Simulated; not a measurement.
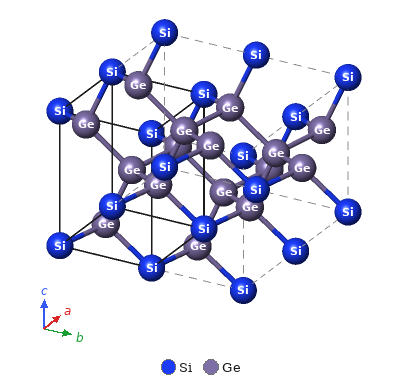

Ball-and-stick representation of a periodic structure, projected from a general direction. The drawing covers 2×2×1 cells, and the solid lines enclose one conventional unit cell.

SiGe3, space group P-4m2 (No. 115), a = 3.97 Å, b = 3.97 Å, c = 5.59 Å, α = 90.00°, β = 90.00°, γ = 90.00°.

Level of theory: difference of finished runs, DFT, PBE, plane waves, PAW. Settings were a basis cut at 420 eV.

Question: Predict the gap.

Answer: A semiconductor at this level, with a gap of 0.29 eV.

The starting point was a structure type filled with these elements by a generator (whether the compound takes this form wasn't checked). Earlier steps of the study may have refined or changed the cell and positions. The program was used for an electronic-structure calculation on it.
